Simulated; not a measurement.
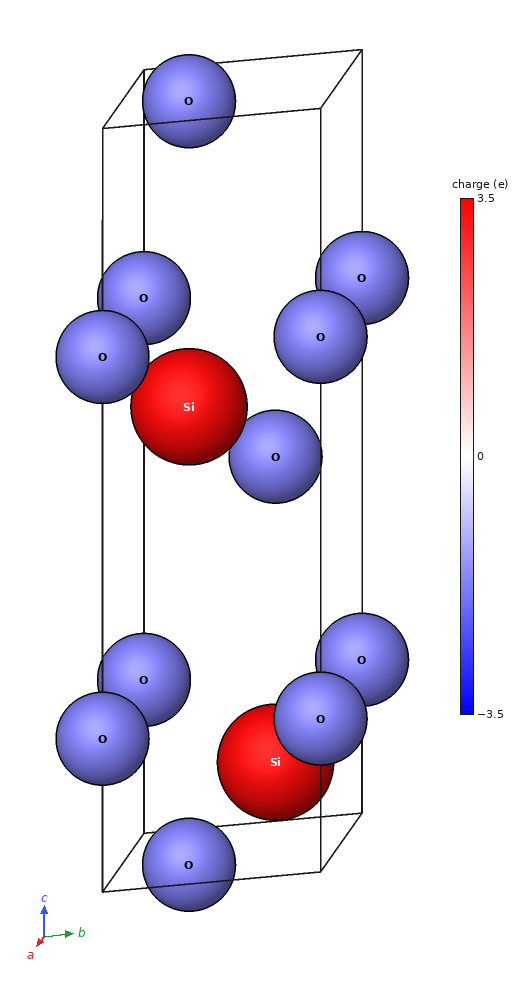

We look at a spheres-only model of the crystal slightly off an axis. Lines trace the edges of the simulation cell. The atoms of this SiO2 cell are coloured by their Bader charge.

Run with DFT r2SCAN, scalar-relativistic, plane waves, PAW and these settings: E_cut = 500 eV, k-grid 12×12×4, Gaussian smearing of 0.02 eV, no spin polarisation.

**Which atoms are positive and which negative?**

Most positive: Si; most negative: O. Charges: about Si +3.3 e; O -1.7 e.

The initial geometry was a structure type filled with these elements by a generator (whether the compound takes this form wasn't checked). Earlier steps of the study may have refined or changed the cell and positions. The program was used for an electronic-structure calculation on it.

At this level of theory the cell isn't at rest (stretched, at -5 GPa), so its distances can differ from those at equilibrium, the more so the softer the solid.

Cost: the r2SCAN single point behind this (6 atoms in its input) took 97 s on one thread of Intel Xeon Platinum 8488C (Sapphire Rapids), with a peak memory of 0.58 GiB. The host was shared, and the program was a development build.
